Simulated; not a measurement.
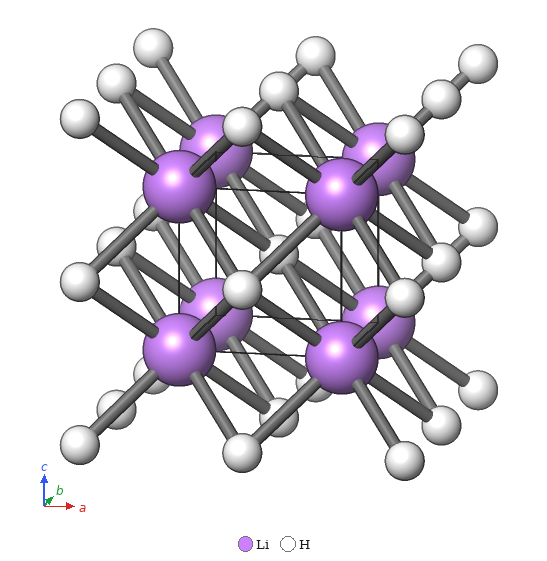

Structure drawing (ball-and-stick), viewed slightly off an axis. The edges of the unit cell are marked. Atoms outside the box are added where they are bonded to one inside, in fainter colours.

LiH, a = 2.493 Å, b = 2.502 Å, c = 2.502 Å, α = 90.00°, β = 90.00°, γ = 90.00°. Within 0.01 Å the space group is Pm-3m (No. 221), primitive cubic: caesium chloride (CsCl, B2) type. The cell started as a structure type filled with these elements by a generator (whether the compound takes this form wasn't checked). The cell was then strained or its atoms displaced on purpose. A calculation with the program used it as input.

This one geometry was computed with an electronic-structure code (DFT, plane waves, PAW) at three levels of theory: PBE, r2SCAN and HSE06. It was relaxed with r2SCAN and then strained.

How does the band gap change with the level of theory?

PBE: a gap of 0.69 eV, indirect; r2SCAN: a gap of 1.11 eV, indirect; HSE06: a gap of 1.39 eV, indirect.

Collect the results in a table.

| level | cutoff (eV) | k-mesh of the run's cell | gap (eV) | pressure (GPa) |
| --- | --- | --- | --- | --- |
| PBE | 420 | 10×10×10 | 0.69 | 0.4 |
| r2SCAN | 500 | 10×10×10 | 1.11 | 0.1 |
| HSE06 | 420 | 8×8×8 | 1.39 | -0.2 |

Gaps are taken on the k-mesh, the band path or extra points of each run.

Wall time of the runs with 2 atoms in the input: PBE single point, 0.34 s; r2SCAN single point, 0.65 s; HSE06 single point, 6.7 s. They ran on 4 threads (processor not recorded). The times give a sense of scale, and aren't a controlled comparison. The program was a development build.
